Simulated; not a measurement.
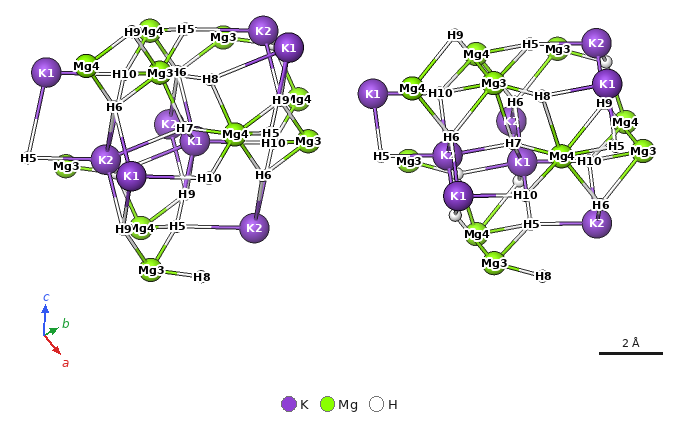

Two geometries of a crystal of KMgH₃ (built on the CoNiO3-2 type type), drawn at one scale. One is the start of a relaxation, the other its converged end. A ball-and-stick model of the atoms within 5.0 Å of the atom that moves most (axes of the cell of the calculation), seen slightly off an axis.

Method: DFT, PBEsol, plane waves, PAW. Set-up: plane-wave cutoff 420 eV; k-point mesh 6 × 6 × 4; occupations fermi dirac; smearing width 0.03 eV; no spin polarisation; cell and atoms relaxed; force threshold 0.01 eV/Å; at most 120 steps.

Which geometry has the lower energy?

The left one is the relaxed one. Over 7 accepted moves (9 points after the start) the energy falls by 498 meV per atom. The largest force component goes from 2.2 to 0.0023 eV/Å. Pressure: 8.07 GPa at the start and 0.01 GPa at the end. The SCF was repeated twice at an unchanged geometry on a basis and grid sized afresh for the cell, which shifted the energy by 1.6 meV per atom at most. The largest moves relative to the cell, 0.60 Å, are those of H7 and H8. H7 goes roughly along [1 −1 1]. By element the largest moves are H 0.60 Å, K 0.47 Å, Mg 0.30 Å. Cell: a 5.384 → 5.431 Å (+0.9 %), b 5.385 → 5.430 Å (+0.8 %), c 5.878 → 6.469 Å (+10.1 %), α 90.4° → 90.0°, β 116.8° → 114.8°, γ 119.3° → 120.0°. Volume +13.9 %. Among the contacts that change: K2–H10 2.041 → 2.792 Å, K1–H5 2.045 → 2.792 Å, K1–H8 2.108 → 2.792 Å, K2–H7 2.117 → 2.792 Å. Bond angles that change, for instance: H5–K1–H8 86.7° → 59.4°, H8–K1–H9 85.9° → 59.4°, H5–K1–H9 85.4° → 59.4°. Within 0.06 Å the space group is P-1 at the start and R-3 at the end; at a tighter tolerance it can be lower. Cost: 41 s on 4 threads of Arm Neoverse V2, on a shared host, peak memory 0.59 GiB.
